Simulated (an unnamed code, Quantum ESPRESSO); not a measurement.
# Thickness dependence of honeycomb AlN, part 4 of 7

Wanted: polarisability and band edges of honeycomb AlN, layer by layer.

Quantum ESPRESSO 7.5; plane-wave DFT, PBE, PseudoDojo norm-conserving pseudopotentials; geometry by the unnamed code with PAW datasets.

So far. Step 6 (Potential by pp.x, 1 layer): The slope in the vacuum is 0.100 eV/Å for an applied 0.10 V/Å, as it should be. Step 7 (Band structure, 1 layer: no field): Along this path the valence top lies at K and the conduction bottom at Γ.

### 9. Geometry from the unnamed code, 2 layers

Level of this step: plane-wave DFT, PBE-D3(BJ), unnamed-code PAW (unnamed code).

System of this step: honeycomb AlN, 2 layers, AA' stacking. The cell holds 4 atoms: 2 N and 2 Al. Cell: a = 3.130 Å, b = 3.130 Å, c = 20.300 Å, α = 90.0°, β = 90.0°, γ = 120.0°. It derives from AlN. Vacuum lies along c.

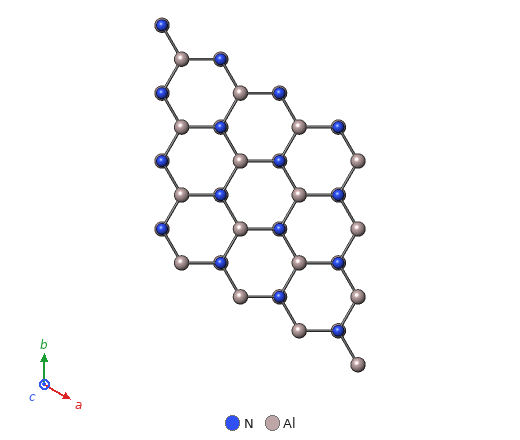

The cell of this step (nitrogen blue, aluminium light grey). 4×4×1 cells are drawn.

File input.yaml:

```yaml
crystal:
  lattice:
    - [3.13, 0.0, 0.0]
    - [-1.565, 2.7106595138, 0.0]
    - [0.0, 0.0, 20.3]
  atoms:
    - { symbol: "N", position: [0.6666666667, 0.3333333333, 0.4187192118] }
    - { symbol: Al, position: [0.3333333333, 0.6666666667, 0.4187192118] }
    - { symbol: "N", position: [0.3333333333, 0.6666666667, 0.5812807882] }
    - { symbol: Al, position: [0.6666666667, 0.3333333333, 0.5812807882] }
kpoints:
  mp_grid: { grid: [12, 12, 1] }
hamiltonian:
  xc: pbe
  dispersion: d3bj
scf:
  occupations: { method: fermi_dirac, width: 0.05 }
  convergence: { dr2_threshold: 1.0e-08 }
efield:
  axis: 3
  dipole_correction: true
  ramp_position: 0.97
  ramp_width: 0.04
relax:
  f_tol: 0.01
  cell: { fix: [c, alpha, beta] }
output:
  write_potential: true
  write_density: true
  volumetric_format: npy
```

Command:

```
$ dft run input.yaml --threads 4 --pin off --max-ram 8192MiB --backend cpu --events-out ev --progress --plain --runs-dir out
```

Numbers of over 12 decimals in the logs are rounded to 6 here.

The log of the run:

```text
[...]
Crystal: 4 atoms, lattice volume = 172.233 Å³
Basis set: ecut = 420 eV, 3343 PW (Γ), exchange–correlation on 48×48×288 points (8 copies of the dense FFT grid, shifted against one another)
Bands: 12, of which v1, the nominal top of the filled ones, is band 8 counted from 1 (7 counted from 0)
Symmetry: 6 space group operations
k-points: 19 of 144 (time reversal used)
[...]
SCF iter   1: F=—  HF=-1847.195914 eV  |F-HF|=—  |Δ(HF+E_count)|=         —  Δρ=1.30e-3  dr2=8.43e-3  ethr=1.77e-3  p=-0.000 e·Å  D=-4.11e-5 V/Å  ΔV_dip=0.00 eV  dr2_dipole=3.21e-9  V_vac-E_F(+/−)=3.80/3.80 eV  ⟨swp⟩=7.3  Hψ=1745  notcnv=0
[...]
SCF iter   8: F=-1847.196568 eV  HF=-1847.196568 eV  |F-HF|=4.85e-9  |Δ(HF+E_count)|=   4.92e-8  Δρ=1.47e-6  dr2=2.82e-9  ethr=6.25e-11  p=0.000 e·Å  D=5.42e-6 V/Å  ΔV_dip=-0.00 eV  dr2_dipole=2.22e-10  V_vac-E_F(+/−)=3.92/3.92 eV  ⟨swp⟩=7.0  Hψ=1479  notcnv=0
SCF 1 converged in 8 iterations: F = -1847.196568 eV  dr2 = 2.82e-9
[...]
relax step   1: F+E_penalty+E_count = -1847.19656763 eV  Δ(F+E_penalty+E_count) = +0.000e0 eV  max|allowed force component| = 4.228e-1 eV/Å  Δτ_max = 0.0000 Å  P = -0.532 GPa  Ω = 172.233 Å³  fix = [c, alpha, beta]  reactions: c -1.180 GPa  (8 SCF iters, accepted)
Crystal: 4 atoms, lattice volume = 172.074 Å³
[...]
SCF iter   1: F=—  HF=-1847.478996 eV  |F-HF|=—  |Δ(HF+E_count)|=         —  Δρ=1.22e-2  dr2=5.00e-1  ethr=3.10e-3  p=0.000 e·Å  D=5.56e-6 V/Å  ΔV_dip=-0.00 eV  dr2_dipole=3.75e-9  V_vac-E_F(+/−)=3.84/3.84 eV  ⟨swp⟩=8.4  Hψ=1715  notcnv=0
[...]
SCF iter   9: F=-1847.368581 eV  HF=-1847.368581 eV  |F-HF|=1.27e-9  |Δ(HF+E_count)|=   3.76e-8  Δρ=1.38e-6  dr2=2.39e-9  ethr=6.25e-11  p=-0.000 e·Å  D=-7.95e-6 V/Å  ΔV_dip=0.00 eV  dr2_dipole=3.80e-11  V_vac-E_F(+/−)=4.03/4.03 eV  ⟨swp⟩=9.0  Hψ=1451  notcnv=0
SCF 2 converged in 9 iterations: F = -1847.368581 eV  dr2 = 2.39e-9
[...]
relax step   2: F+E_penalty+E_count = -1847.36858130 eV  Δ(F+E_penalty+E_count) = -1.720e-1 eV  max|allowed force component| = 3.054e-1 eV/Å  Δτ_max = 0.1946 Å  P = -0.345 GPa  Ω = 172.074 Å³  energy of the carried Pulay correction = +1.164e-4 eV  fix = [c, alpha, beta]  reactions: c -1.629 GPa  (9 SCF iters, accepted)
Crystal: 4 atoms, lattice volume = 172.293 Å³
SCF iter   1: F=—  HF=-1847.945297 eV  |F-HF|=—  |Δ(HF+E_count)|=         —  Δρ=1.70e-2  dr2=1.13e0  ethr=3.10e-3  p=-0.000 e·Å  D=-8.09e-6 V/Å  ΔV_dip=0.00 eV  dr2_dipole=5.48e-9  V_vac-E_F(+/−)=3.86/3.86 eV  ⟨swp⟩=9.3  Hψ=1921  notcnv=0
[...]
SCF iter   9: F=-1847.638292 eV  HF=-1847.638292 eV  |F-HF|=1.27e-9  |Δ(HF+E_count)|=   9.34e-8  Δρ=1.63e-6  dr2=5.50e-9  ethr=6.25e-11  p=0.000 e·Å  D=1.28e-5 V/Å  ΔV_dip=-0.00 eV  dr2_dipole=1.56e-10  V_vac-E_F(+/−)=3.83/3.83 eV  ⟨swp⟩=7.5  Hψ=1657  notcnv=0
SCF 3 converged in 9 iterations: F = -1847.638292 eV  dr2 = 5.50e-9
[...]
relax step   3: F+E_penalty+E_count = -1847.63829234 eV  Δ(F+E_penalty+E_count) = -2.697e-1 eV  max|allowed force component| = 5.896e-1 eV/Å  Δτ_max = 0.1952 Å  P = +0.169 GPa  Ω = 172.293 Å³  energy of the carried Pulay correction = -4.434e-5 eV  fix = [c, alpha, beta]  reactions: c -1.816 GPa  (9 SCF iters, accepted)
[... from here on, the SCF cycles and remarks between the steps are left out ...]
relax step   4: F+E_penalty+E_count = -1847.82795735 eV  Δ(F+E_penalty+E_count) = -1.897e-1 eV  max|allowed force component| = 4.178e-1 eV/Å  Δτ_max = 0.1323 Å  P = +0.610 GPa  Ω = 173.072 Å³  energy of the carried Pulay correction = -6.135e-4 eV  fix = [c, alpha, beta]  reactions: c -1.490 GPa  (9 SCF iters, accepted)
relax step   5: F+E_penalty+E_count = -1847.85320470 eV  Δ(F+E_penalty+E_count) = -2.525e-2 eV  max|allowed force component| = 7.888e-1 eV/Å  Δτ_max = 0.1953 Å  P = +0.671 GPa  Ω = 181.975 Å³  energy of the carried Pulay correction = -6.942e-3 eV  fix = [c, alpha, beta]  reactions: c +2.585 GPa  (9 SCF iters, accepted)
relax step   6: F+E_penalty+E_count = -1847.86018848 eV  Δ(F+E_penalty+E_count) = -6.984e-3 eV  max|allowed force component| = 4.297e-1 eV/Å  Δτ_max = 0.1365 Å  P = -2.253 GPa  Ω = 183.200 Å³  energy of the carried Pulay correction = -7.788e-3 eV  fix = [c, alpha, beta]  reactions: c -1.621 GPa  (10 SCF iters, accepted)
relax step   7: F+E_penalty+E_count = -1847.86706419 eV  Δ(F+E_penalty+E_count) = -6.876e-3 eV  max|allowed force component| = 8.170e-1 eV/Å  Δτ_max = 0.0985 Å  P = +1.469 GPa  Ω = 174.765 Å³  energy of the carried Pulay correction = -1.842e-3 eV  fix = [c, alpha, beta]  reactions: c +0.352 GPa  (9 SCF iters, accepted)
relax step   8: F+E_penalty+E_count = -1847.95288414 eV  Δ(F+E_penalty+E_count) = -8.582e-2 eV  max|allowed force component| = 2.418e-2 eV/Å  Δτ_max = 0.0493 Å  P = +0.091 GPa  Ω = 178.605 Å³  energy of the carried Pulay correction = -4.584e-3 eV  fix = [c, alpha, beta]  reactions: c -0.023 GPa  (8 SCF iters, accepted)
relax step   9: F+E_penalty+E_count = -1847.95287164 eV  Δ(F+E_penalty+E_count) = +1.250e-5 eV  max|allowed force component| = 1.167e-3 eV/Å  Δτ_max = 0.0021 Å  P = -0.002 GPa  Ω = 178.938 Å³  energy of the carried Pulay correction = -4.819e-3 eV  fix = [c, alpha, beta]  reactions: c -0.021 GPa  (7 SCF iters, accepted)
relax step  10: F+E_penalty+E_count = -1847.95911688 eV  Δ(F+E_penalty+E_count) = -6.245e-3 eV  max|allowed force component| = 1.260e-3 eV/Å  Δτ_max = 0.0000 Å  P = +0.053 GPa  Ω = 178.938 Å³  fix = [c, alpha, beta]  reactions: c -0.001 GPa  stress off target by 7.94e-2 GPa on what of the cell is left free  SCF on the basis re-selected at this cell (its energy is not comparable with the rows above)  (5 SCF iters)
relax step  11: F+E_penalty+E_count = -1847.95902867 eV  Δ(F+E_penalty+E_count) = +8.821e-5 eV  max|allowed force component| = 6.319e-4 eV/Å  Δτ_max = 0.0005 Å  P = -0.000 GPa  Ω = 179.126 Å³  energy of the carried Pulay correction = -1.352e-4 eV  fix = [c, alpha, beta]  reactions: c -0.003 GPa  (6 SCF iters, accepted)
[...]
SCF iter   4: F=-1847.959202 eV  HF=-1847.959202 eV  |F-HF|=3.27e-9  |Δ(HF+E_count)|=   2.87e-8  Δρ=6.03e-7  dr2=8.88e-10  ethr=2.31e-11  p=0.000 e·Å  D=1.65e-5 V/Å  ΔV_dip=-0.00 eV  dr2_dipole=1.07e-10  V_vac-E_F(+/−)=3.73/3.73 eV  ⟨swp⟩=7.3  Hψ=1557  notcnv=0
SCF 12 converged in 4 iterations: F = -1847.959202 eV  dr2 = 8.88e-10
relax step  12: F+E_penalty+E_count = -1847.95920174 eV  Δ(F+E_penalty+E_count) = -1.731e-4 eV  max|allowed force component| = 6.143e-4 eV/Å  Δτ_max = 0.0000 Å  P = +0.000 GPa  Ω = 179.126 Å³  fix = [c, alpha, beta]  reactions: c -0.003 GPa  stress off target by 2.00e-3 GPa on what of the cell is left free  SCF on the basis re-selected at this cell (its energy is not comparable with the rows above)  (4 SCF iters)
[...]
SCF converged after 4 iterations
an eigenvalue changed by more than its tolerance at an iteration that met the thresholds in force, so the SCF went on 1 time: the last check found none over its tolerance
Free energy (F): -1847.959202 eV
[...]
Internal energy: -1847.959202 eV  (E = F + TS)
E sigma→0 (E₀):  -1847.959202 eV
Fermi energy:    -0.748796 eV
Dipole field:    D = 0.000031 V/Å  (p = 0.000031 e·Å, saw-weighted, corrected)
Work function:   Φ+ = 3.7293 eV   Φ− = 3.7299 eV
[...]
--- Forces (eV/Å), atoms counted from 1 ---
  atom   1  N      0.00000000    -0.00000000    -0.00007300
  atom   2  Al    -0.00000000     0.00000000     0.00019088
  atom   3  N     -0.00000000     0.00000000     0.00047972
  atom   4  Al     0.00000000    -0.00000000    -0.00061980
  max |Σ_I F_I| component: 2.22e-5 eV/Å
--- Stress (GPa, compression-positive) ---
        0.002001       0.000000       0.000000
        0.000000       0.002001      -0.000000
        0.000000       0.000000      -0.002979
  P = ⅓ Tr σ = 0.0003 GPa (0.003 kbar)
--- Band table (eV; the first three rows and the last of 19) ---
  k-point 0: bands = [... 4 lower, -4.0371, -3.5285, -3.3474, -3.3474, 0.9556, 2.2725, 2.9041, 3.6835]
  k-point 1: bands = [... 4 lower, -4.1310, -3.6968, -3.3614, -3.1875, 1.2415, 2.3400, 3.0633, 3.8187]
  k-point 2: bands = [... 4 lower, -4.4415, -4.3579, -3.4194, -2.8657, 1.8649, 2.5148, 3.5134, 4.0910]
  k-point 18: bands = [... 4 lower, -6.9452, -5.4659, -3.3127, -3.3125, 4.2725, 4.5069, 4.5073, 6.0962]
--- Relaxed structure (10 steps of the walk, 10 accepted, 2 SCFs on fresh bases) ---
[...]
cell:  # Å, volume = 179.1260 Å³
    - [3.192023, 4.5906043052257345e-18, 0]
    - [-1.596011, 2.764373, 0]
    - [0, 0, 20.3]
  atoms:
    - { symbol: N, position: [0.666667, 0.333333, 0.444650] }
    - { symbol: Al, position: [0.333333, 0.666667, 0.450400] }
    - { symbol: N, position: [0.333333, 0.666667, 0.555349] }
    - { symbol: Al, position: [0.666667, 0.333333, 0.549601] }
```

Elapsed: 14 s, on 4 threads of Arm Neoverse V1, shared host; peak memory 0.41 GiB.

The steps of the relaxation:

```tsv
step	energy less that of the first step (eV)	largest force component (eV/Å)	pressure (GPa)	volume (Å³)
1	0.0000	0.4228	-0.53	172.23
2	-0.1720	0.3054	-0.34	172.07
3	-0.4417	0.5896	0.17	172.29
4	-0.6314	0.4178	0.61	173.07
5	-0.6566	0.7888	0.67	181.98
6	-0.6636	0.4297	-2.25	183.20
7	-0.6705	0.8170	1.47	174.77
8	-0.7563	0.0242	0.09	178.61
9	-0.7563	0.0012	0.00	178.94
10*	-0.7625	0.0013	0.05	178.94
11	-0.7625	0.0006	0.00	179.13
12*	-0.7626	0.0006	0.00	179.13
```

Relaxation steps marked * repeat the geometry before them on a plane-wave basis chosen anew for their cell, so energy and pressure can jump there.

Forces are held to the 6 operations that the run works with; a distortion that breaks them can't arise in this run.

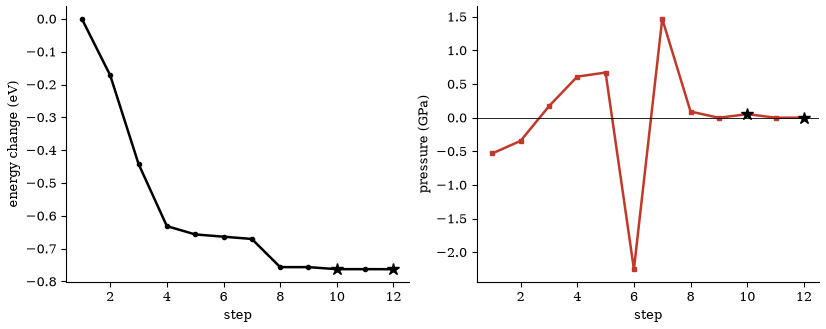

Energy and pressure along the relaxation. Stars mark steps on a basis chosen anew.

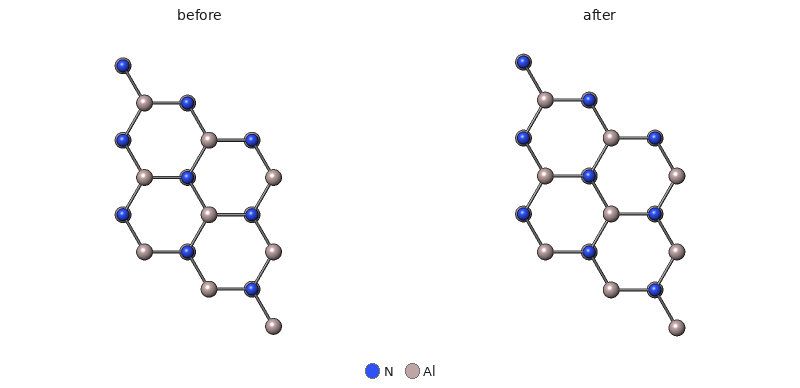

Before and after, at one scale.

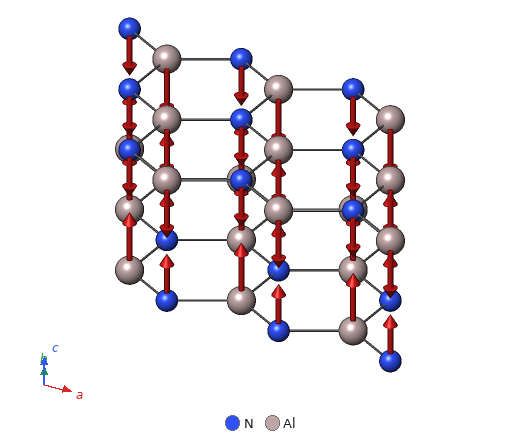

Displacements in the relaxation, exaggerated, measured against the changing cell; the longest in the cell stands for 0.64 Å. 3×3×1 cells are drawn.

```tsv
cell as run	before	after	change
a (Å)	3.130	3.192	+2.0 %
b (Å)	3.130	3.192	+2.0 %
```

The atoms that moved most (Å, along periodic axes as changes of fractional coordinates times the final cell, across vacuum about the mean position):

```tsv
atom	dx	dy	dz	length
Al2	0.000	0.000	0.643	0.643
Al4	0.000	0.000	-0.643	0.643
N3	0.000	0.000	-0.526	0.526
N1	0.000	0.000	0.526	0.526
```

Final coordinates:

```xyz
4
Lattice="3.1920 0.0000 0.0000 -1.5960 2.7644 0.0000 0.0000 0.0000 20.3000" Properties=species:S:1:pos:R:3
N     1.5960    0.9215    9.0264
Al    0.0000    1.8429    9.1431
N     0.0000    1.8429   11.2736
Al    1.5960    0.9215   11.1569
```

This step gave:

```
free energy                                                      : -1847.9592 eV
Fermi energy                                                     : -0.7488 eV
gap by band count                                                : 3.559 eV
dipole along the normal                                          : 3.09e-5 e·Å
vacuum level at the upper face over a Fermi level inside the gap : 3.729 eV
vacuum level at the lower face over a Fermi level inside the gap : 3.730 eV
```

### 10. SCF with pw.x, 2 layers: no field

Level of this step: plane-wave DFT, PBE, PseudoDojo norm-conserving pseudopotentials (Quantum ESPRESSO 7.5).

File n2.f0.in:

```
&control
  prefix = 'n2.f0'
  outdir = './out'
  pseudo_dir = './pseudo'
  calculation = 'scf'
  tprnfor = .true.
  tefield = .true.
  dipfield = .true.
/
&system
  ibrav = 0
  nat = 4
  ntyp = 2
  ecutwfc = 72
  ecutrho = 288
  occupations = 'smearing'
  smearing = 'fd'
  degauss = 0.004
  edir = 3
  emaxpos = 0.97
  eopreg = 0.04
  eamp = 0.0
  nbnd = 12
/
&electrons
  conv_thr = 1e-09
  mixing_beta = 0.4
  electron_maxstep = 120
  mixing_mode = 'plain'
/
ATOMIC_SPECIES
  N   14.0070  N.dojo-sr-pbe-0.4.1-standard.upf
  Al  26.9815  Al.dojo-sr-pbe-0.4.1-standard.upf
CELL_PARAMETERS angstrom
  3.19202273148911 0.00000000000000 0.00000000000000
  -1.59601136574455 2.76437277492696 0.00000000000000
  0.00000000000000 0.00000000000000 20.30000000000000
ATOMIC_POSITIONS crystal
  N   0.666666666667 0.333333333333 0.444650160394
  Al  0.333333333333 0.666666666667 0.450400038191
  N   0.333333333333 0.666666666667 0.555348877579
  Al  0.666666666667 0.333333333333 0.549600923836
K_POINTS automatic
  12 12 1 0 0 0
```

Command:

```
$ OMP_NUM_THREADS=1 mpirun -n 4 pw.x -nk 4 -in n2.f0.in > n2.f0.out
```

The log of the run:

```text
[banner, memory and clock lines left out]
Program PWSCF v.7.5 starts
[...]
number of electrons       =        16.00
     number of Kohn-Sham states=           12
     kinetic-energy cutoff     =      72.0000  Ry
     charge density cutoff     =     288.0000  Ry
[...]
number of k points=    74  Fermi-Dirac smearing, width (Ry)=  0.0040
[...]
Dense  grid:    99747 G-vectors     FFT dimensions: (  36,  36, 216)
[...]
negative rho (up, down):  7.488E-05 0.000E+00
[...]
Starting wfcs are   16 randomized atomic wfcs
[...]
negative rho (up, down):  3.462E-05 0.000E+00
[...]
estimated scf accuracy    <       1.46420673 Ry
[...]
negative rho (up, down):  1.931E-05 0.000E+00
[...]
estimated scf accuracy    <       0.04589764 Ry
[...]
negative rho (up, down):  6.142E-07 0.000E+00
[...]
estimated scf accuracy    <       0.01541875 Ry
[...]
negative rho (up, down):  2.429E-07 0.000E+00
[...]
estimated scf accuracy    <       0.00416558 Ry
[...]
negative rho (up, down):  1.260E-07 0.000E+00
[...]
estimated scf accuracy    <       0.00335899 Ry
[...]
negative rho (up, down):  6.483E-08 0.000E+00
[...]
estimated scf accuracy    <       0.00031013 Ry
[...]
estimated scf accuracy    <       0.00010266 Ry
[...]
estimated scf accuracy    <       0.00000066 Ry
[...]
estimated scf accuracy    <       0.00000043 Ry
[...]
estimated scf accuracy    <       0.00000170 Ry
[...]
estimated scf accuracy    <       0.00000013 Ry
[...]
estimated scf accuracy    <       0.00000004 Ry
[...]
Total length         36.8270 bohr
[...]
estimated scf accuracy    <          2.7E-09 Ry
[...]
Computed dipole along edir(3) :
        Dipole                0.0000 Ry au,          0.0001 Debye
        Dipole field          0.0000 Ry au,
        Potential amp.       -0.0000 Ry
        Total length         36.8270 bohr
[...]
the Fermi energy is    -0.9203 ev
!    total energy              =     -51.08796433 Ry
     estimated scf accuracy    <          1.5E-11 Ry
     smearing contrib. (-TS)   =      -0.00000000 Ry
     internal energy E=F+TS    =     -51.08796433 Ry
[...]
one-electron contribution =    -418.73064388 Ry
     hartree contribution      =     213.97244342 Ry
     xc contribution           =     -16.89618724 Ry
     ewald contribution        =     170.56642338 Ry
     electric field correction =       0.00000000 Ry
     convergence has been achieved in  14 iterations
[...]
Total force =     0.001967     Total SCF correction =     0.000004
[...]
```

Numbers from this step:

```
free energy                          : -695.0872 eV
Fermi energy                         : -0.9203 eV
dipole along the normal              : 2.08e-5 e·Å
valence top, on the run's zero       : -2.611 eV
conduction bottom, on the run's zero : 0.9581 eV
gap by band count                    : 3.569 eV
```

### 11. Potential by pp.x, 2 layers

File n2.f0.pot.in:

```
&inputpp
  prefix = 'n2.f0'
  outdir = './out'
  filplot = 'n2.f0.pot.dat'
  plot_num = 11
/
```

Command:

```
$ OMP_NUM_THREADS=1 mpirun -n 4 pp.x -in n2.f0.pot.in > n2.f0.pot.out
```

This step gave:

```
slope of the potential above                                          : 2.94e-5 eV/Å
upper vacuum line continued to the top atoms, over the valence top    : 5.589 eV
slope of the potential below                                          : -2.35e-5 eV/Å
lower vacuum line continued to the bottom atoms, over the valence top : 5.590 eV
vacuum level at the upper face over the valence top of the mesh       : 5.589 eV
vacuum level at the lower face over the valence top of the mesh       : 5.590 eV
```

### 12. SCF with pw.x, 2 layers: field 0.1 V/Å

n2.f1.in, as its differences from the input of step 10:

```diff
@@ -1,3 +1,3 @@
 &control
-  prefix = 'n2.f0'
+  prefix = 'n2.f1'
   outdir = './out'
@@ -21,3 +21,3 @@
   eopreg = 0.04
-  eamp = 0.0
+  eamp = 0.00194469
   nbnd = 12
@@ -29,2 +29,3 @@
   mixing_mode = 'plain'
+  startingpot = 'file'
 /
```

Command:

```
$ cp -r out/n2.f0.save out/n2.f1.save
$ OMP_NUM_THREADS=1 mpirun -n 4 pw.x -nk 4 -in n2.f1.in > n2.f1.out
```

The log of the run:

```text
[banner, memory and clock lines left out]
Program PWSCF v.7.5 starts
[...]
number of electrons       =        16.00
     number of Kohn-Sham states=           12
     kinetic-energy cutoff     =      72.0000  Ry
     charge density cutoff     =     288.0000  Ry
[...]
number of k points=    74  Fermi-Dirac smearing, width (Ry)=  0.0040
[...]
Dense  grid:    99747 G-vectors     FFT dimensions: (  36,  36, 216)
     The initial density is read from file :
[...]
Starting wfcs are   16 randomized atomic wfcs
[...]
estimated scf accuracy    <       0.00108185 Ry
[...]
estimated scf accuracy    <       0.00060106 Ry
[...]
estimated scf accuracy    <       0.00000749 Ry
[...]
estimated scf accuracy    <       0.00001217 Ry
[...]
estimated scf accuracy    <       0.00000016 Ry
[...]
estimated scf accuracy    <       0.00000198 Ry
[...]
estimated scf accuracy    <       0.00000002 Ry
[...]
Computed dipole along edir(3) :
        Dipole                0.0398 Ry au,          0.1012 Debye
        Dipole field          0.0004 Ry au,
        E field amplitude [Ha a.u.]:  1.9447E-03
        Potential amp.        0.1128 Ry
        Total length         36.8270 bohr
[...]
the Fermi energy is    -0.9918 ev
!    total energy              =     -51.08804166 Ry
     estimated scf accuracy    <          6.1E-10 Ry
     smearing contrib. (-TS)   =      -0.00000000 Ry
     internal energy E=F+TS    =     -51.08804166 Ry
[...]
one-electron contribution =    -418.72987433 Ry
     hartree contribution      =     213.97169274 Ry
     xc contribution           =     -16.89614511 Ry
     ewald contribution        =     170.56642338 Ry
     electric field correction =      -0.00013833 Ry
     convergence has been achieved in   8 iterations
[...]
Total force =     0.004242     Total SCF correction =     0.000054
[...]
```

Numbers from this step:

* free energy: -695.0882 eV
* Fermi energy: -0.9918 eV
* dipole along the normal: 0.02107 e·Å
* valence top, on the run's zero: -2.595 eV
* conduction bottom, on the run's zero: 0.9657 eV
* gap by band count: 3.561 eV

### 13. Electrostatic potential, 2 layers

File n2.f1.pot.in:

```
&inputpp
  prefix = 'n2.f1'
  outdir = './out'
  filplot = 'n2.f1.pot.dat'
  plot_num = 11
/
```

Command:

```
$ OMP_NUM_THREADS=1 mpirun -n 4 pp.x -in n2.f1.pot.in > n2.f1.pot.out
```

Read from the output:

- slope of the potential above: 0.1000 eV/Å
- upper vacuum line continued to the top atoms, over the valence top: 5.487 eV
- slope of the potential below: 0.09997 eV/Å
- lower vacuum line continued to the bottom atoms, over the valence top: 5.694 eV

The slope in the vacuum is 0.100 eV/Å for an applied 0.10 V/Å, as it should be.

(Part 4 of 7 ends here.)

[Logs are printed without paths, hosts, clocks, repeated set-up lines and the standing remarks that a program may print on its own settings, such as how far it seeks lower states.]

[Hosts, paths, dates, database ids (printed as entryN), source tags and the programs' standing remarks are cut or masked in the printed files.]

[Maps of the electrostatic potential energy from the unnamed code leave out the sawtooth potential of an applied field or a dipole correction, so their vacuum need not be flat; planar profiles and work functions include it.]
